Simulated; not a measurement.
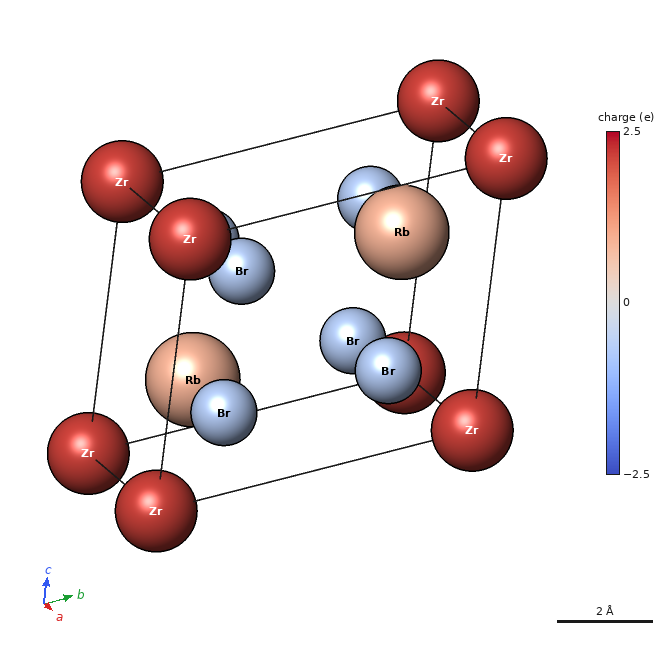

Spheres-only drawing of the structure, looking slightly off an axis. The parallelepiped is the simulation cell. The atoms of this Rb₂ZrBr₆ cell are coloured by their Bader charge.

The calculation used DFT, PAW plane waves, PBE, with E_cut = 420 eV, a 4×4×4 mesh of k-points, Fermi-Dirac smearing of 0.14 eV, no spin polarisation.

> Interpret the colouring.

Most positive: Zr; most negative: Br. Charges: about Rb +0.9 e; Zr +2.1 e; Br -0.6 e.

About the cell: it is a generated cell, made by putting these elements into a known structure type (the compound may or may not exist in this form), and it is unrelaxed. It was the input of a calculation with the program.

At this level of theory the cell isn't at rest (compressed, at 6 GPa and force components up to 1.5 eV/Å), so its distances can differ from those at equilibrium, the more so the softer the solid.

Cost: the run behind this (9 atoms in its input) took 75 s of wall time on one thread (processor not recorded). The program was a development build.
